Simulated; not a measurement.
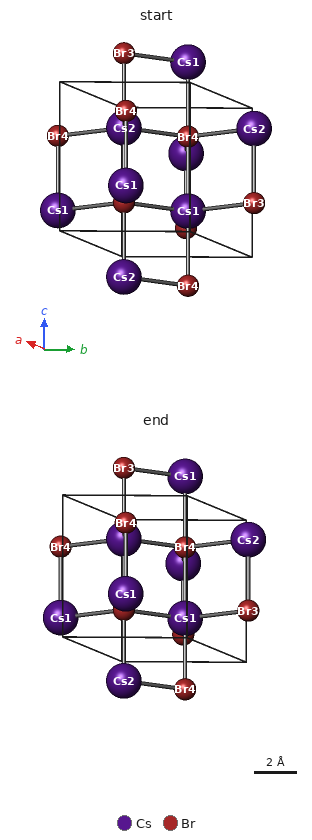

The structure of solid CsBr (built on the h-MgO (five-fold) type) before (top) and after (bottom) a relaxation, at one scale.

The picture is a ball-and-stick view of the cell of the calculation, seen from a free direction.

All numbers below come from DFT, LDA, plane waves, PAW. (plane-wave cutoff 420 eV; k-point mesh 6 × 6 × 4; occupations fermi dirac; smearing width 0.02 eV; no spin polarisation; cell and atoms relaxed; force threshold 0.005 eV/Å)

Q: Summarise the run.

A: The atoms keep their places relative to the cell (all moves are under 0.005 Å). The volume changes by −13.0 %, with a = b 6.243 → 5.968 Å (−4.4 %), c 7.333 → 6.982 Å (−4.8 %). Among the contacts that change: Cs1–Br4 3.667 → 3.491 Å, Cs1–Br3 3.604 → 3.446 Å. The space group stays P6_3/mmc (No. 194). Over 3 accepted moves (4 points after the start) the energy falls by 35.4 meV per atom. All forces vanish by symmetry, so only the cell relaxes. Pressure: −1.20 GPa at the start and −0.02 GPa at the end. The SCF was repeated once at an unchanged geometry on a basis and grid sized afresh for the cell, which shifted the energy by 0.4 meV per atom at most. The run took about 24 core-seconds on a shared host.
